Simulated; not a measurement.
Consider LaTiO₃.

Input file:

```
crystal:
  lattice:
    - [3.9325811314, 0.0, 0.0]
    - [0.0, 3.9325811314, 0.0]
    - [0.0, 0.0, 3.9325811314]
  atoms:
    - { symbol: La, position: [0.0, 0.0, 0.0] }
    - { symbol: Ti, position: [0.5, 0.5, 0.5], spin: 0.05 }
    - { symbol: O, position: [0.0, 0.5, 0.5] }
    - { symbol: O, position: [0.5, 0.5, 0.0] }
    - { symbol: O, position: [0.5, 0.0, 0.5] }
basis:
  ecutwfc: 500
  ecutrho_ratio: 4
kpoints:
  mp_grid: { grid: [8, 8, 8] }
  band_path:
    path:
      - [[0.0, 0.0, 0.0], [0.0, 0.5, 0.0], [0.5, 0.5, 0.0], [0.0, 0.0, 0.0], [0.5, 0.5, 0.5], [0.0, 0.5, 0.0]]
      - [[0.5, 0.5, 0.5], [0.5, 0.5, 0.0]]
    npoints: 14
hamiltonian:
  xc: r2scan
scf:
  occupations: { method: gaussian, width: 0.05 }
  n_extra_bands: 18
output:
  forces: true
  stress: true
  eigenvalues: true
  populations: true
  hubbard: { sites: [{ species: La, l: f }] }
  dos: { projected: true, de: 0.02, nscf_kmesh: { grid: [12, 12, 12] } }
  bader: true
  write_density: true
  write_potential: true
  elf: true
  volumetric_format: npy
magnetization:
  spin_polarized: true
checkpoint:
  read: start.run
  write: ck
  compress: false
  write_wavefunctions: false
  write_every: 100000
```

Run with:

```sh
dft run input.yaml --threads 4 --pin off --max-ram 8192MiB --backend cpu --events-out ev --progress --plain --runs-dir out
```

Below, planes, directions and counts refer to the conventional cell (a = 3.93 Å, b = 3.93 Å, c = 3.93 Å, α = 90.00°, β = 90.00°, γ = 90.00°).

Space group Pm-3m; started from the perovskite prototype; the program warned that a starting moment wasn't kept; spin-polarised, but the moments vanished.

Theory: DFT r2SCAN, scalar-relativistic, plane waves, PAW.

Predict the valence pseudo-density and electron localisation function between the atoms.

Ti–O (1.97 Å): ρ at the midpoint is about 0.65 e/Å³; the ELF peaks at about 0.85 in the valence shell of O, 0.6 Å from its nucleus, and is about 0.15 at the midpoint; no shared electron pair shows on this line.
La–O (2.78 Å): ρ at the midpoint is about 0.21 e/Å³; the ELF is about 0.10 at the midpoint: no localised pair shows between them.
Bader's partition of the density gives La +2.05, Ti +2.09 and O −1.38 e.

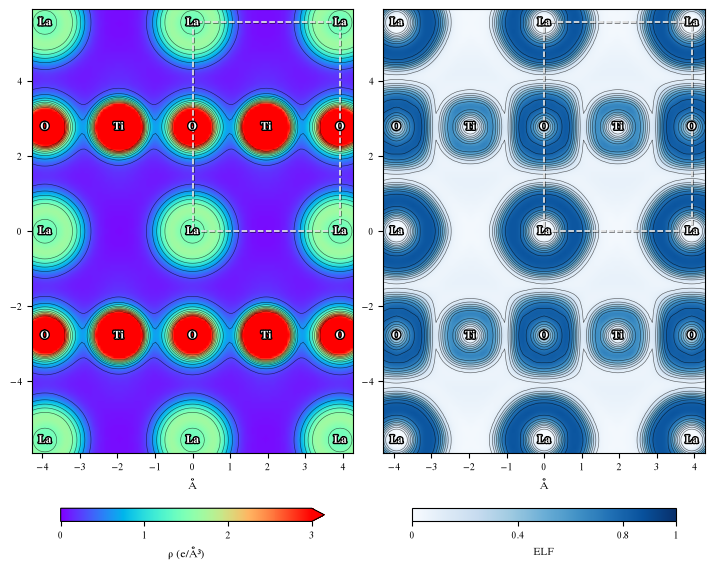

Computed valence pseudo-density and electron localisation function on the (11̄0) plane of the conventional cell, in this order. 

Core electrons are frozen (PAW), and the valence fields are smoothed inside the atomic spheres.

The r2SCAN single point behind this (5 atoms in its input) took 64 s of wall time on 4 threads of Arm Neoverse V1, with a peak memory of 0.91 GiB. The host was shared, so the time is rough. The program was a development build.
